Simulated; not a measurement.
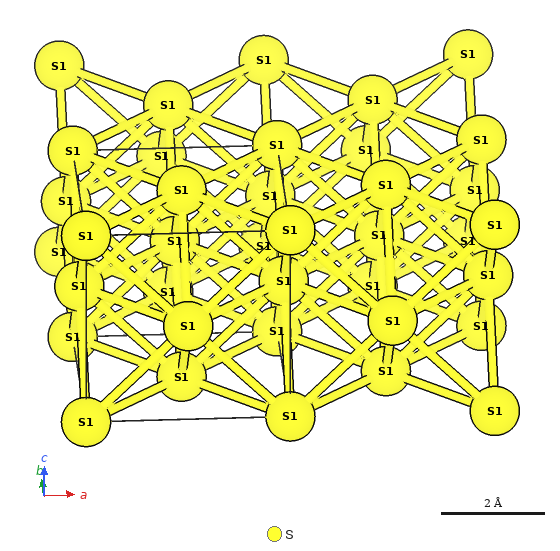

The starting point is solid S (a generated structure, set up in Fm-3m). Style: ball-and-stick. Shown: the conventional cell (4 times the calculation's cell), repeated 2 × 2 × 1 with one cell outlined, from a free direction. Lengths and directions refer to the drawn axes.

Method: DFT, PBE, PAW with the program's default frozen-core files, scalar-relativistic. Settings: plane-wave cutoff 420 eV; k-point mesh 16 × 16 × 16; occupations fermi dirac; smearing width 0.03 eV; no spin polarisation.

The variant: The cell is strained by −3.0 % along c and +1.5 % across it (volume 0.0 %), the atoms keeping their fractional coordinates. No relaxation follows.

What is the effect?

Answer. Near-neighbour distances before and after: S–S 2.820 → 2.800 to 2.863 Å. The space group (tolerance 0.01 Å) goes from Fm-3m (No. 225) to I4/mmm (No. 139). The energy falls by 2.4 meV per atom. The pressure goes from 0.0 to 0.0 GPa. The principal stresses (compression positive) are −1.9 GPa along c and 1.0 GPa across it. All forces vanish by symmetry.

Drawn alike, the variant:

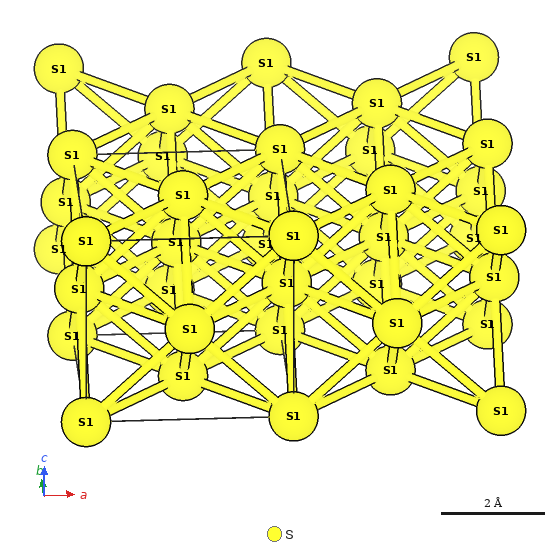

Of two timed runs behind this, the shorter took 4.4 s of wall time and the longer 7 s, on one thread of Arm Neoverse V1. Launch command: `dft run input.yaml --threads 1 --pin off --max-ram 2048MiB --backend cpu --events-out ev --progress --plain --runs-dir out`. The hosts were shared, so the times are rough. The program was a development build.
